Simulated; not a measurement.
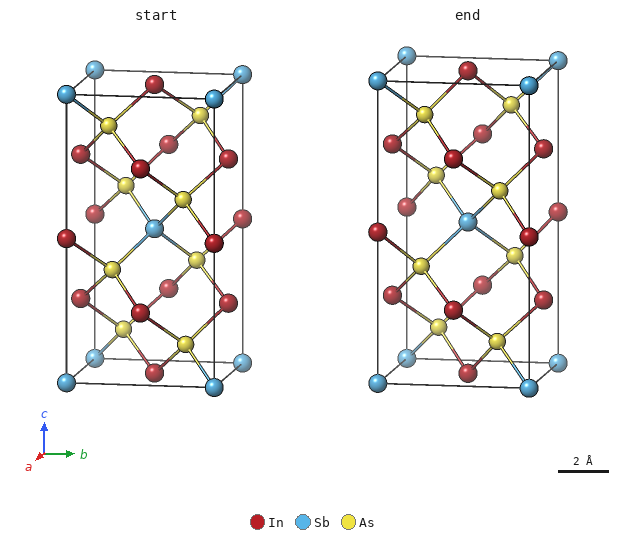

The structure of a crystal of In3SbAs4 (built on the Li3SbS4-121 type type) before (left) and after (right) a relaxation, at one scale.

A ball-and-stick model of the conventional cell (2 times the calculation's cell), seen slightly off an axis. Lengths and directions refer to the drawn axes.

Computed with an electronic-structure code, DFT, PBEsol, plane waves, PAW.

The input:
```yaml
crystal:
  lattice:
    - [-3.03174772, 3.03174772, 5.8951562]
    - [3.03174772, -3.03174772, 5.8951562]
    - [3.03174772, 3.03174772, -5.8951562]
  atoms:
    - { symbol: In, position: [0.5, 0.5, 0.0] }
    - { symbol: In, position: [0.75, 0.25, 0.5] }
    - { symbol: In, position: [0.25, 0.75, 0.5] }
    - { symbol: Sb, position: [0.0, 0.0, 0.0] }
    - { symbol: As, position: [0.63487291, 0.11460596, 0.0] }
    - { symbol: As, position: [0.11460596, 0.63487291, 0.0] }
    - { symbol: As, position: [0.36512709, 0.36512709, 0.47973305] }
    - { symbol: As, position: [0.88539404, 0.88539404, 0.52026695] }
kpoints:
  mp_grid: { grid: [6, 6, 6] }
hamiltonian:
  xc: pbesol
scf:
  occupations: { method: fermi_dirac, width: 0.03 }
relax:
  f_tol: 0.01
  cell: {}
  max_steps: 120
output:
  write_density: true
  write_potential: true
  elf: true
  volumetric_format: npy
```

Launched with:
```bash
dft run input.yaml --threads 4 --pin off --max-ram 4608MiB --backend cpu --events-out ev --progress --plain --runs-dir out
```

> Summarise the run.

The energy falls by 0.863 eV per cell of the calculation in 4 accepted moves (5 points after the start). Largest force component: 0.91 eV/Å at the start, 0.0013 eV/Å at the end. Pressure: 6.55 GPa at the start and 0.00 GPa at the end. The SCF was repeated once at an unchanged geometry on a basis and grid sized afresh for the cell, which shifted the energy by 4.1 meV per cell of the calculation at most. The largest moves relative to the cell, 0.18 Å, are those of As5, As6, As7 and As8. As6 goes roughly along [−3 3 −1]. In and Sb stay in place. The volume changes by +10.0 %, with a = b 6.063 → 6.209 Å (+2.4 %), c 11.790 → 12.366 Å (+4.9 %). Among the contacts that change: Sb4–As5 2.532 → 2.782 Å, In2–As5 2.601 → 2.660 Å, In1–As5 2.675 → 2.642 Å. Among the angles between lasting bonds that change: As5–In1–As6 113.0° → 105.9°, In1–As7–In2 106.5° → 111.5°, In2–As7–Sb4 110.9° → 107.2°. The space group stays I-42m (No. 121).

The PBEsol relaxation behind this (8 atoms in its input) took 1.9 min on 4 threads of Intel Xeon at 2.5 GHz (Skylake/Cascade Lake), with a peak memory of 0.98 GiB. The host was shared with other jobs. The program was a development build.
